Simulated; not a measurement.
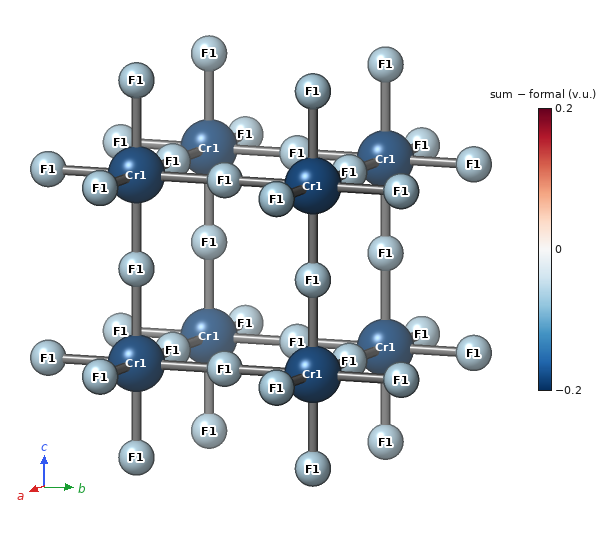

Atoms of CrF3 in space group Pm-3m coloured by their computed bond-valence sum less the size of their formal valence (view slightly off an axis).

Bond valence s = exp((R0 − d)/b), R0 fitted to published crystal structures with b = 0.37 Å; R0 in Å: Cr3+–F 1.645.

Origin of the cell: the end point of a relaxation with the program, DFT, PAW plane waves, pbe+U; the starting structure was generated, so it need not be a known form of this composition.

```xyz
4
Lattice="3.8553 0.0000 0.0000 0.0000 3.8553 0.0000 0.0000 0.0000 3.8553" Properties=species:S:1:pos:R:3 pbc="T T T"
Cr    0.0000    0.0000    0.0000
F     1.9277    0.0000    0.0000
F     0.0000    1.9277    0.0000
F     0.0000    0.0000    1.9277
```

Site labels: Cr1 at 0.000, 0.000, 0.000; F1 at 0.500, 0.000, 0.000.

**Which site departs most from its formal valence?**

Cr1, whose sum is 2.81 against 3: it is underbonded, its bonds being long for the ion.

**Give the sums of all sites.**

| site | x, y, z | formal valence | bond-valence sum | difference |
| --- | --- | --- | --- | --- |
| Cr1 | 0.000, 0.000, 0.000 | +3 | 2.81 | -0.19 |
| F1 | 0.500, 0.000, 0.000 | −1 | 0.94 | -0.06 |

**Is the structure strained by this measure?**

The global instability index (root mean square of the differences over all atoms) is 0.11 v.u.: moderate strain, common in real structures. Cells relaxed with PBE tend to have slightly long bonds, which would lower such sums; a cell held at other lengths needn't follow.

Run time: the run behind this (4 atoms in its input) took 20 s on 2 threads (processor not recorded). Command: `dft run input.yaml --threads 2 --pin off --max-ram 4096MiB --backend cpu --events-out ev --progress --plain --runs-dir out`. The program was a development build.
